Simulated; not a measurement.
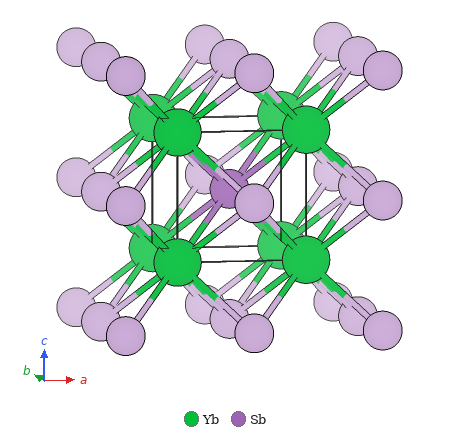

Ball-and-stick representation of a periodic structure, projected slightly off an axis. The wireframe shows the conventional unit cell. Bonded atoms from the next cells complete the picture, in fainter colours.

YbSb, caesium chloride (CsCl, B2) type, space group Pm-3m (No. 221), a = 3.825 Å, b = 3.825 Å, c = 3.825 Å, α = 90.00°, β = 90.00°, γ = 90.00°. Provenance: a structure type filled with these elements by a generator (whether the compound takes this form wasn't checked). Earlier steps of the study, as a rule a relaxation of our own, may have changed the cell and positions, so they can lie some per cent off the listed ones. It went into a calculation with the program.

This one geometry was computed with an electronic-structure code (DFT, plane waves, PAW) at five levels of theory: PBE, LDA, PBE with spin-orbit coupling, r2SCAN and PBEsol.

Question: Which level gives the highest pressure at this volume, and what does that say about its equilibrium volume?

Answer: Highest: PBE (0.0 GPa) and PBE with spin-orbit coupling (-0.4 GPa), which points to the largest equilibrium volume. Lowest, with the smallest volume: LDA (-4.7 GPa). Levels within 0.5 GPa of each other can't be told apart.

Question: How does the band gap change with the level of theory?

Answer: All levels give a metal.

Question: Collect the results in a table.

Answer:
| level | cutoff (eV) | k-mesh of the run's cell | gap (eV) | pressure (GPa) | absolute moment (μB/atom) |
| --- | --- | --- | --- | --- | --- |
| PBE | 420 | 10×10×10 | metal | 0.0 | 0.00 |
| LDA | 420 | 10×10×10 | metal | -4.7 | 0.00 |
| PBE with spin-orbit coupling | 420 | 10×10×10 | metal | -0.4 | 0.00 |
| r2SCAN | 500 | 10×10×10 | metal | -0.8 | 0.02 |
| PBEsol | 420 | 10×10×10 | metal | -2.8 | 0.00 |

Gaps are taken on the k-mesh, the band path or extra points of each run.

Wall times with 2 atoms in the input: PBEsol single point, 3 s; LDA single point, 3.9 s; PBE single point, 4.9 s; r2SCAN single point, 16 s; PBE single point with spin-orbit coupling, 81 s. They ran on 2 threads of Intel Xeon 6975P-C (Granite Rapids). Launch command: `dft run input.yaml --threads 2 --pin off --max-ram 2662MiB --backend cpu --events-out ev --progress --plain --runs-dir out`. The times give a sense of scale, and aren't a controlled comparison. The hosts were shared, and the program was a development build.
